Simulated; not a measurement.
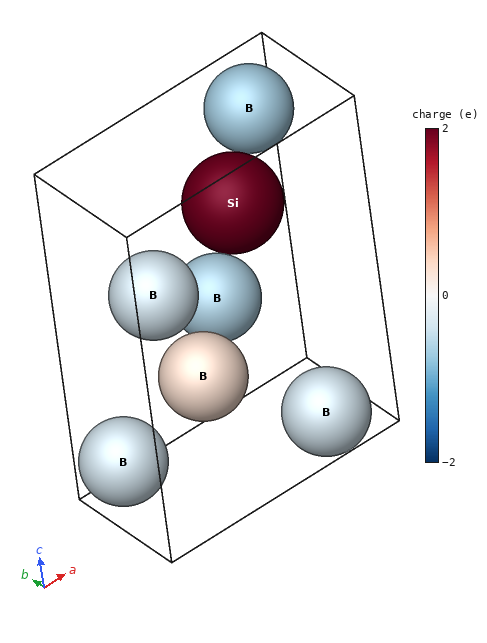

The image is a spheres-only drawing of a crystal, viewed slightly off an axis. The lines enclose the simulation cell; boundary atoms appear with their images. The atoms of this SiB$_{6}$ cell are coloured by their Bader charge.

Method used: DFT PBE, scalar-relativistic, plane waves, PAW. It ran with a basis cut at 420 eV, k-point mesh 12×12×12, Gaussian smearing of 0.1 eV, no spin polarisation.

**Which element is the most positive, and which the most negative?**

Most positive: Si; most negative: B. Charges: about Si +1.9 e; B -0.6 to +0.3 e.

Starting structure: a random cell made by a generator, so it need not be a real form of the compound. Earlier steps of the study may have refined or changed the cell and positions. A calculation with the program used it as input.

Run time: the PBE single point behind this (7 atoms in its input) took 3.5 min of wall time on one thread of Arm Neoverse V1, with a peak memory of 0.63 GiB. The host was shared, and the program was a development build.
